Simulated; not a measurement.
CrO2: several calculations on one system

## 1. Relaxation

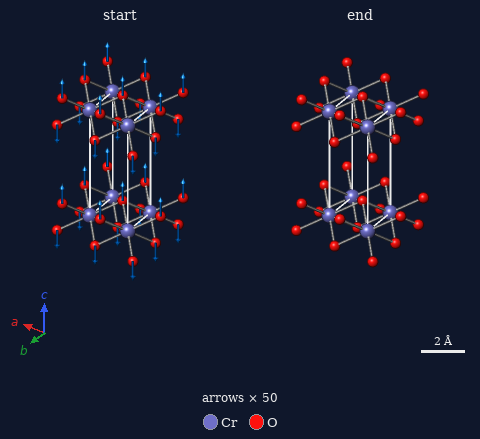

The structure of solid CrO2 (built on the CdI2 type) before (left) and after (right) a relaxation, at one scale. The blue arrows give the displacements (the part carried along by the change of the cell is left out), 50 times their true length.

The picture is a ball-and-stick view of the cell of the calculation, seen from a free direction.

Case: volume × 0.960.

These are results of DFT PBE, scalar-relativistic, plane waves, PAW, not measurements.

Input
```yaml
crystal:
  lattice:
    - [2.871208544, 0.0, 0.0]
    - [-1.435604272, 2.4865395387, 0.0]
    - [0.0, 0.0, 5.2289173163]
  atoms:
    - { symbol: Cr, position: [0.0, 0.0, 0.0], spin: 1.91 }
    - { symbol: O, position: [0.3333333333, 0.6666666667, 0.1802664792] }
    - { symbol: O, position: [0.6666666667, 0.3333333333, 0.8197335208] }
basis:
  ecutwfc: 420
  ecutrho_ratio: 4
kpoints:
  mp_grid: { grid: [14, 14, 6] }
hamiltonian:
  xc: pbe
scf:
  occupations: { method: gaussian, width: 0.05 }
output:
  forces: true
  stress: true
  eigenvalues: true
  populations: true
magnetization:
  spin_polarized: true
relax:
  f_tol: 0.01
  max_steps: 40
  cell: { stress_tol: 0.1, fix: [volume] }
```

Command:
```bash
dft run input.yaml --threads 2 --pin off --max-ram 2662MiB --backend cpu --events-out ev --progress --plain --runs-dir out
```

Question: What changed between the two?

Answer: After 3 accepted moves (5 points after the start) the energy has fallen by 3.1 meV per atom. The largest force component goes from 0.32 to 0.0019 eV/Å. The pressure goes from 3.96 to 0.21 GPa. At 2 points the geometry stayed and the basis and grid were re-selected for the new cell (energy shift of 0.1 meV per atom at most each time). The largest moves relative to the cell, 0.020 Å, are those of O2 and O3. O3 goes along −c. Cr stays in place. The drawn cell changes at constant volume: a = b 2.871 → 2.891 Å (+0.7 %), c 5.229 → 5.156 Å (−1.4 %). Some distances before and after: Cr1–O2 1.907 → 1.920 Å. The space group stays P-3m1 (No. 164).

Limits of the set-up: without a dispersion correction the spacing of layers or molecules that only dispersion holds together is unreliable.

## 2. Relaxation

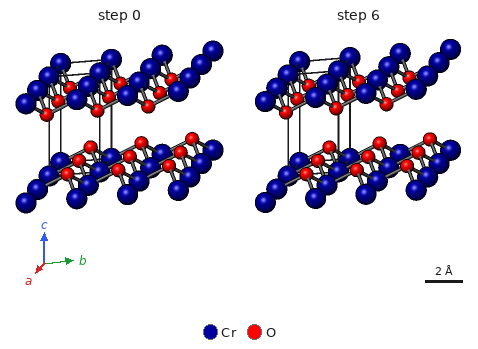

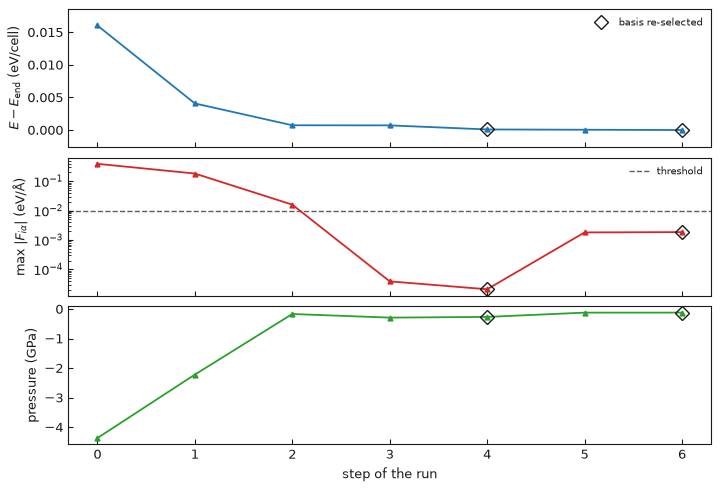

First and last geometry of a relaxation of a crystal of CrO2 (built on the CdI2 type), with the history of the run. A ball-and-stick model of the cell of the calculation, repeated 3 × 3 × 1 with one cell outlined, seen slightly off an axis.

Case: volume × 1.070.

Computed with an electronic-structure code, DFT PBE, scalar-relativistic, plane waves, PAW. Settings: plane-wave cutoff 420 eV; k-point mesh 14 × 14 × 6; occupations gaussian; smearing width 0.05 eV; collinear spin; cell relaxed at fixed volume; force threshold 0.01 eV/Å; at most 40 steps.

Question: What do the curves and the structures tell?

Answer: It converged. Over 4 accepted moves (6 points after the start) the energy falls by 16.0 meV per cell of the calculation. Largest force component: 0.39 eV/Å at the start, 0.0019 eV/Å at the end. Pressure: −4.37 GPa at the start and −0.12 GPa at the end. The SCF was repeated twice at an unchanged geometry on a basis and grid sized afresh for the cell, which shifted the energy by 0.6 meV per cell of the calculation at most. The largest moves relative to the cell, 0.027 Å, are those of O atoms. Cr stays in place. The drawn cell changes at constant volume: a = b 2.921 → 2.894 Å (−0.9 %), c 5.630 → 5.736 Å (+1.9 %). Some distances before and after: Cr–O 1.939 → 1.921 Å. The space group stays P-3m1 (No. 164).

| step | E − E(0), meV/atom | largest force component, eV/Å | pressure, GPa | note |
| --- | --- | --- | --- | --- |
| 0 | 0.00 | 0.3909 | -4.37 |  |
| 1 | -3.99 | 0.1825 | -2.22 |  |
| 2 | -5.10 | 0.0159 | -0.17 |  |
| 3 | -5.11 | 0.0000 | -0.29 |  |
| 4 | -5.32 | 0.0000 | -0.27 | same geometry, new basis |
| 5 | -5.33 | 0.0018 | -0.12 |  |
| 6 | -5.35 | 0.0019 | -0.12 | same geometry, new basis |

Limits of the set-up: without a dispersion correction the spacing of layers or molecules that only dispersion holds together is unreliable.

## 3. A change

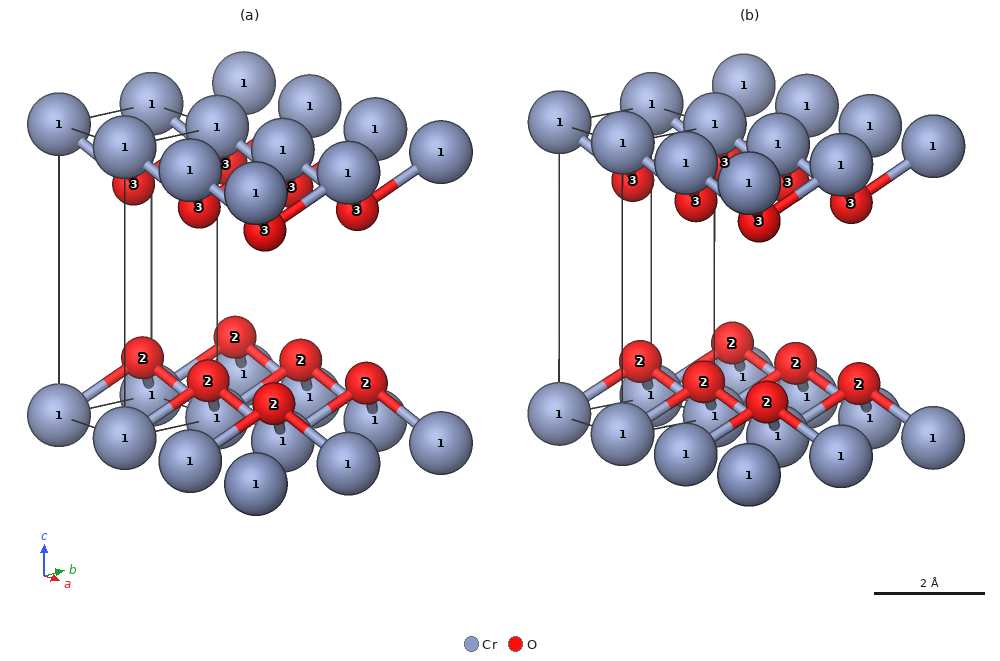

Left: a crystal of CrO$_{2}$ (built on the CdI2 type). Right: the same structure after one change, at the same scale. Style: ball-and-stick. Shown: the cell of the calculation, repeated 3 × 2 × 1 with one cell outlined, slightly off an axis.

All numbers below come from DFT PBE, scalar-relativistic, plane waves, PAW. (plane-wave cutoff 420 eV; k-point mesh 14 × 14 × 6; occupations gaussian; smearing width 0.05 eV; collinear spin)

Q: What distinguishes the right structure from the left one?

A: The cell is strained by +1.7 % along [1 −2 2], −1.1 % roughly along [1 3 1], −2.6 % roughly along [3 1 −1] (volume −2.0 %) and atoms are displaced by up to 0.07 Å (root mean square over those that move 0.05 Å) relative to the cell: Cr1 0.03 Å along [1 0 1], O2 0.07 Å along [0 −1 −1]. No relaxation follows.

Q: What does the change do?

A: Energy change: +53.6 meV per atom. Pressure: 0.0 GPa before, 12.0 GPa after. The principal stresses (compression positive) are 17.0 GPa roughly along [3 0 −1], 16.2 GPa roughly along [2 3 1], 2.7 GPa along [1 −1 1]. The largest force is 1.9 eV/Å, on O2, along [−1 2 2]. The forces mostly point back along the displacements (cosine −0.96). The absolute magnetisation per cell goes from 2.25 to 2.18 μB (net moment 2.00 and 2.00 μB). Some distances before and after: Cr–O 1.921 → 1.835 to 1.980 Å. The space group (tolerance 0.01 Å) goes from P-3m1 (No. 164) to P1 (No. 1).

Limits of the set-up: without a dispersion correction the spacing of layers or molecules that only dispersion holds together is unreliable.

## 4. Distortion

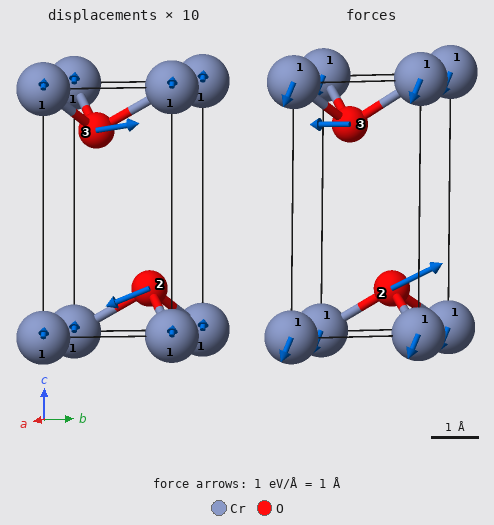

Left: crystalline CrO2 (built on the CdI2 type), with blue arrows for the displacements applied to it (without the part that the change of the cell carries along). Right: the displaced structure with the computed forces. Besides, the cell is strained by +2.9 % along [0 1 2], +0.9 % along [2 1 0], −1.4 % roughly along b (volume +2.3 %). The picture is a ball-and-stick view of the cell of the calculation, seen from a free direction.

Level of theory: DFT PBE, scalar-relativistic, plane waves, PAW. Set-up: plane-wave cutoff 420 eV; k-point mesh 14 × 14 × 6; occupations gaussian; smearing width 0.05 eV; collinear spin.

Q: How do the forces relate to the distortion?

A: Atoms are displaced by up to 0.10 Å (root mean square over those that move 0.09 Å) relative to the cell: Cr1 0.03 Å along [−3 0 2], O2 0.10 Å roughly along [−1 −3 −1]. No relaxation follows. Some distances before and after: Cr–O 1.921 → 1.824 to 2.015 Å. The space group (tolerance 0.01 Å) goes from P-3m1 (No. 164) to P1 (No. 1). The energy rises by 35.2 meV per atom. The pressure goes from 0.0 to 2.5 GPa. The principal stresses (compression positive) are 12.0 GPa roughly along [1 2 1], 0.5 GPa roughly along [3 −1 1], −5.0 GPa along [2 2 −1]. The largest force is 1.3 eV/Å, on O2, roughly along [2 3 1]. The forces mostly point back along the displacements (cosine −0.96). The absolute magnetisation per cell goes from 2.25 to 2.24 μB (net moment 2.00 and 2.00 μB).

Limits of the set-up: without a dispersion correction the spacing of layers or molecules that only dispersion holds together is unreliable.

Wall times with 3 atoms in the input: PBE cell relaxation, 16 s; PBE fixed-volume relaxation (2 runs), 40 to 52 s each; PBE single point (2 runs), 71 to 76 s each. They ran on 2 threads of Arm Neoverse V1. The times give a sense of scale, and aren't a controlled comparison. The hosts were shared with other jobs. The program was a development build.
